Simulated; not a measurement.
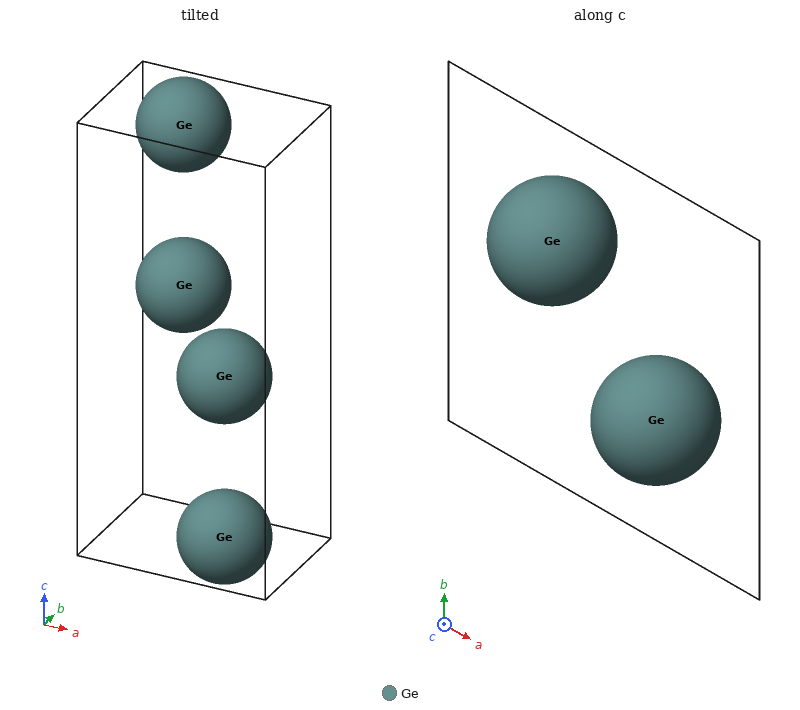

Spheres-only model, viewed slightly off an axis and along the c axis. The outline marks the conventional unit cell.

Ge, hexagonal diamond (lonsdaleite type), space group P6_3/mmc (No. 194), a = 3.895 Å, b = 3.895 Å, c = 6.593 Å, α = 90.00°, β = 90.00°, γ = 120.00°. Origin of the cell: a structure type filled with this element by a generator (whether the element takes this form wasn't checked). The cell was then strained or its atoms displaced on purpose. It was run through an electronic-structure code as a DFT input.

This one geometry was computed with an electronic-structure code (DFT, plane waves, PAW) at three levels of theory: PBE, HSE06 and r2SCAN. It was relaxed with r2SCAN and then strained.

Which level gives the highest pressure at this volume, and what does that say about its equilibrium volume?

Answer. Highest: PBE (7.2 GPa), which points to the largest equilibrium volume. Lowest, with the smallest volume: r2SCAN (4.2 GPa). Levels within 0.5 GPa of each other can't be told apart.

How does the band gap change with the level of theory?

Answer. PBE: a gap of 0.15 eV, direct; r2SCAN: a gap of 0.45 eV, indirect; HSE06: a gap of 0.76 eV, indirect.

Collect the results in a table.

Answer.
| level | cutoff (eV) | k-mesh of the run's cell | gap (eV) | pressure (GPa) |
| --- | --- | --- | --- | --- |
| PBE | 420 | 12×12×4 | 0.15 | 7.2 |
| HSE06 | 420 | 6×6×4 | 0.76 | 4.8 |
| r2SCAN | 500 | 12×12×4 | 0.45 | 4.2 |

Gaps are taken on the k-mesh, the band path or extra points of each run.

Wall-clock times with 4 atoms in the input: PBE single point, 2.7 s; r2SCAN single point, 6.2 s; HSE06 single point, 1.8 min. They ran on 4 threads (processor not recorded). This isn't a like-for-like benchmark. The program was a development build.
